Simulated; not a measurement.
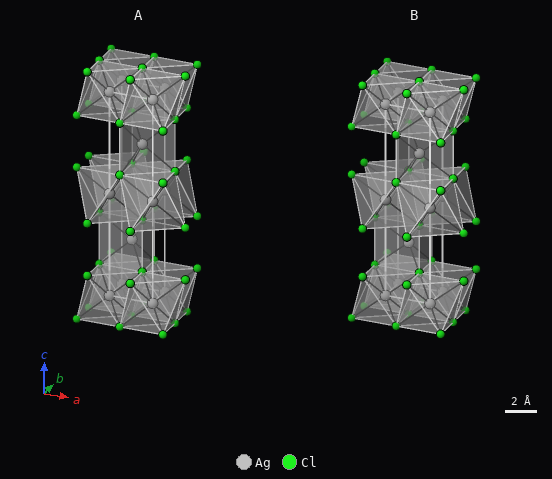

Two geometries of a crystal of AgCl (a generated structure, set up in P6_3/mmc), drawn at one scale. One is the start of a relaxation, the other its converged end. The picture is a polyhedral view of the cell of the calculation, seen slightly off an axis.

Theory: DFT PBE, scalar-relativistic, plane waves, PAW. Settings: plane-wave cutoff 420 eV; k-point mesh 9 × 9 × 3; occupations gaussian; smearing width 0.02 eV; no spin polarisation; cell and atoms relaxed; force threshold 0.01 eV/Å; at most 45 steps.

Which geometry has the lower energy?

Answer. Structure A is the relaxed one. Case: stacking ABAC. The largest moves relative to the cell, 0.036 Å, are those of Cl atoms. Ag stays in place. The volume changes by −0.1 %, with a = b 3.968 → 3.844 Å (−3.1 %), c 12.959 → 13.799 Å (+6.5 %). Some distances before and after: Ag–Cl 2.806 → 2.833 Å, Ag–Cl 2.806 → 2.789 Å. Bond angles that change, for instance: Cl–Ag–Cl 70.5° → 76.9°, Ag–Cl–Ag 90.0° → 85.4°, Cl–Ag–Cl 90.0° → 85.4°. The space group stays P6_3/mmc (No. 194). After 5 accepted moves (6 points after the start) the energy has fallen by 0.123 eV per cell of the calculation. Largest force component: 0.38 eV/Å at the start, under 0.0001 eV/Å at the end. The pressure goes from 0.47 to 0.00 GPa. The SCF was repeated once at an unchanged geometry on a basis and grid sized afresh for the cell, which shifted the energy by 0.5 meV per cell of the calculation at most. Cost: 120 s on 1 thread of Arm Neoverse V1, on a shared host, peak memory 0.51 GiB.
